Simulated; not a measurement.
```xyz
4
Lattice="2.7505 0.0000 0.0000 0.0000 5.2620 0.0000 0.0000 0.0000 5.2786" Properties=species:S:1:pos:R:3 pbc="T T T"
Al    0.0000    2.6310    0.0000
Ga    0.0000    2.6310    2.6393
N     0.0000    0.5751    0.0000
N     0.0000    4.6869    0.0000
```

Space group Pmmm; a structure generated by program, which may or may not match a known phase.

Theory: DFT PBE, scalar-relativistic, plane waves, PAW.

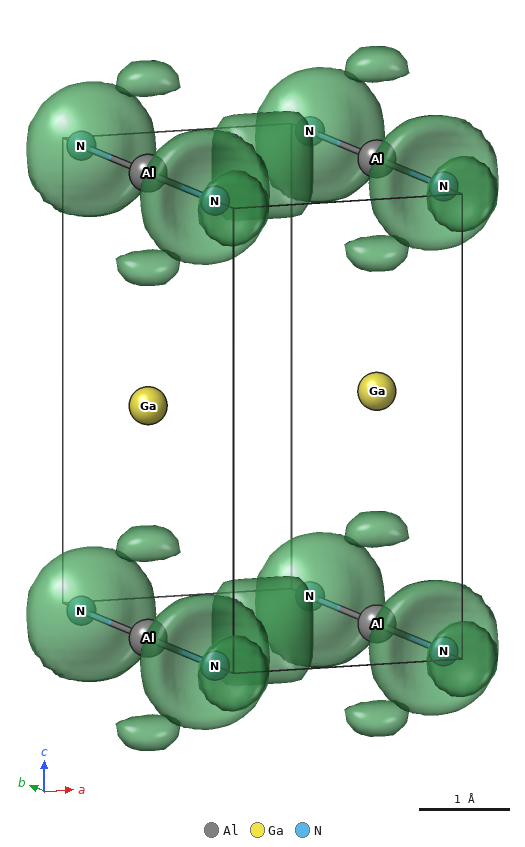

AlGaN₂. Isosurface of the ELF at 0.8 (green), seen slightly off an axis. Core shells and regions of very low density are left out. Sticks mark near contacts.

Core electrons are frozen (PAW), and the valence fields are smoothed inside the atomic spheres.

Q: Where are the electrons localised?

A: The ELF exceeds this value in two regions between bonded Al–Ga atoms, one region between bonded N–N atoms, two lobes of the valence shell of N pointing towards Al and one pocket between the atoms, centred on no nucleus (multi-centre or interstitial), counted in one cell of 4 atoms. Regions shared between cells count once.

Values along the shortest contacts:
N–N (1.15 Å): the ELF peaks at about 0.85 between the atoms. Al–N (2.06 Å): the ELF peaks at about 0.90 in the valence shell of N, 0.6 Å from its nucleus, and is about 0.70 at the midpoint.

Q: Does the calculation give a band gap?

A: It has no gap at the Fermi level at this level of theory.

Time and hardware: the PBE cell relaxation behind this (4 atoms in its input) took 2.2 min of wall time on one thread of Intel Xeon 6975P-C (Granite Rapids), with a peak memory of 0.73 GiB. Launch command: `dft run input.yaml --threads 1 --pin off --max-ram 2560MiB --backend cpu --events-out ev --progress --plain --runs-dir out`. The host was shared, so the time is rough. The program was a development build.
